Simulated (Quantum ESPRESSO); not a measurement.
System: NiAs-type CuO, space group P6_3/mmc, 4 atoms in the cell.

```
Cu O
1.0
     3.17953    0.00000    0.00000
    -1.58977    2.75356    0.00000
     0.00000    0.00000    4.43149
Cu O
2 2
Direct
  0.00000 0.00000 0.00000
  0.00000 0.00000 0.50000
  0.33333 0.66667 0.25000
  0.66667 0.33333 0.75000
```

Level of theory: r2SCAN, SG15 PBE 1.2, no spin polarisation, no spin-orbit coupling, 8×8×4 k mesh, 1197 eV cutoff, Fermi-Dirac smearing of 0.05 eV; code Quantum ESPRESSO.

What does the calculation give for the electronic structure? The path is Γ–M–K–Γ–A–L–H–A|L–M|K–H.

A metal: 2 bands cross the Fermi level along this path. Bands cross the Fermi level on Γ–M, M–K, K–Γ, Γ–A, L–H, H–A, L–M and K–H, and not on A–L. At H the nearest levels lie 1.62 eV below and 0.46 eV above the Fermi level.

The k mesh is coarse. The potentials were made for another functional. The run has no spin polarisation, though such a crystal can be magnetic. Semilocal functionals often make such compounds metallic where correlation or magnetic order opens a gap, which also shifts bond lengths. The usual form of CuO is monoclinic. The cell was built from a pattern and not relaxed, so its bond lengths can be off. Bands are joined in order of energy, so crossings between the computed points show as kinks or gaps.

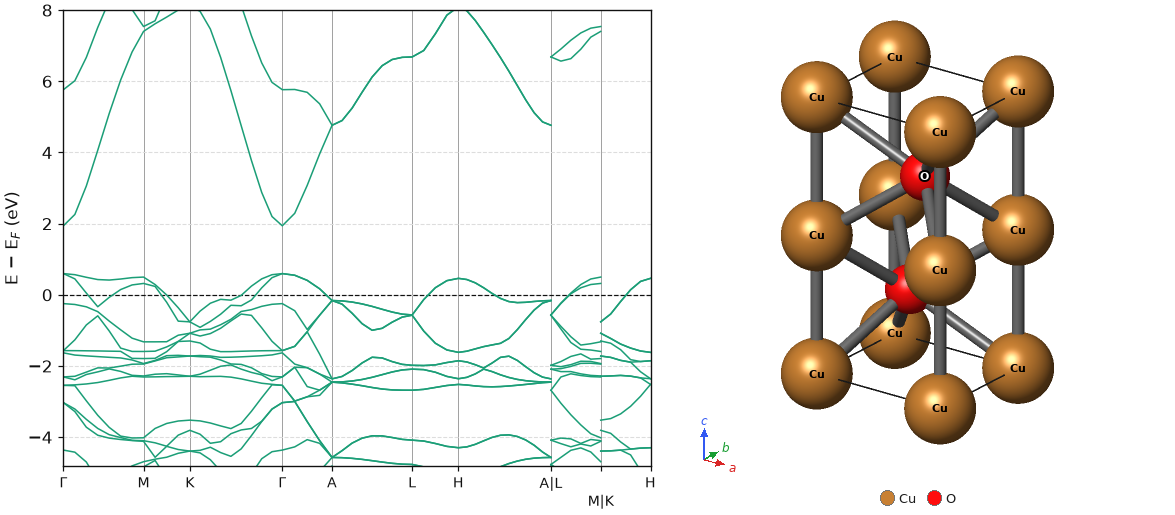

Band structure, beside the structure. Energies are counted from the Fermi level.

Cost: the r2SCAN band structure behind this (4 atoms in its input) needed 20 min of wall time on one thread of Arm Neoverse V2. The host was shared, so the time is rough. The version of Quantum ESPRESSO was 7.5.
